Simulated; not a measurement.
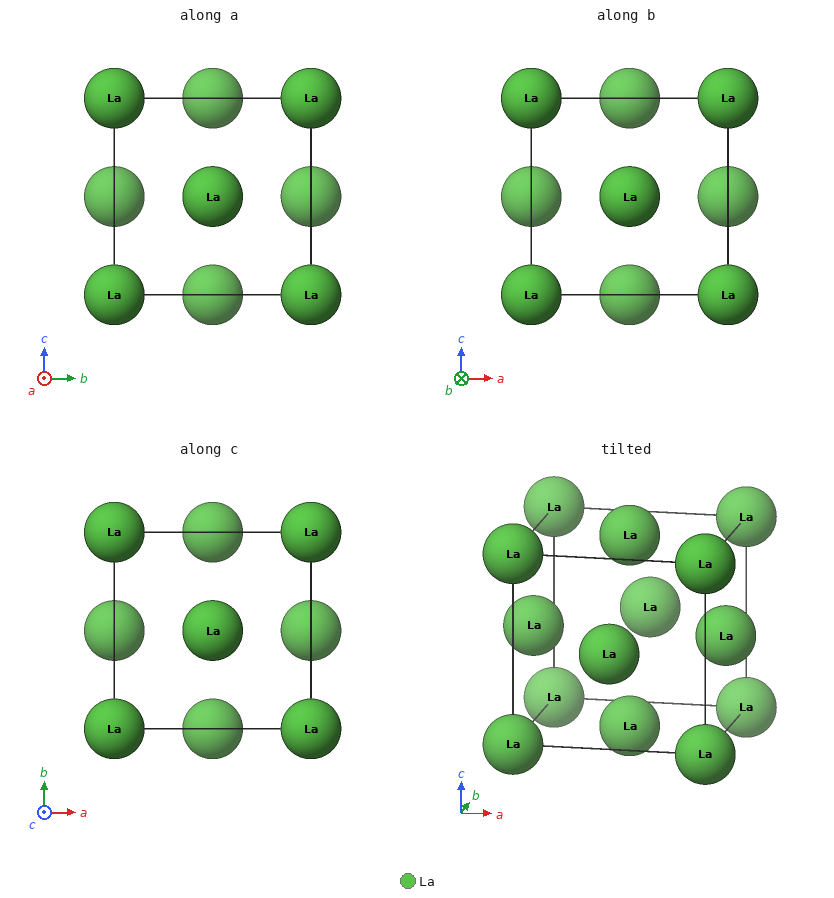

Spheres-only representation of a periodic structure, projected along the a axis, along the b axis, along the c axis and slightly off an axis. The parallelepiped is the conventional unit cell.

Lattice parameters: a = 5.3458 Å, b = 5.3458 Å, c = 5.3458 Å, α = 90.000°, β = 90.000°, γ = 90.000°.

### Give the structure in the form of a CIF in P1 with every atom of the cell.

```cif
data_structure
_symmetry_space_group_name_H-M 'P 1'
_symmetry_Int_Tables_number 1
_cell_length_a 5.3458
_cell_length_b 5.3458
_cell_length_c 5.3458
_cell_angle_alpha 90.000
_cell_angle_beta 90.000
_cell_angle_gamma 90.000
_cell_volume 152.77
loop_
_atom_site_label
_atom_site_type_symbol
_atom_site_fract_x
_atom_site_fract_y
_atom_site_fract_z
_atom_site_occupancy
La1 La 0.0000 0.0000 0.0000 1
La2 La 0.0000 0.5000 0.5000 1
La3 La 0.5000 0.0000 0.5000 1
La4 La 0.5000 0.5000 0.0000 1
```

Starting structure: a structure type filled with this element by a generator (whether the element takes this form wasn't checked). The cell was then set to another volume. It went into a calculation with the program.

The HSE06 single point behind this took 25 s (wall time) on 4 threads (processor not recorded). The program was a development build.
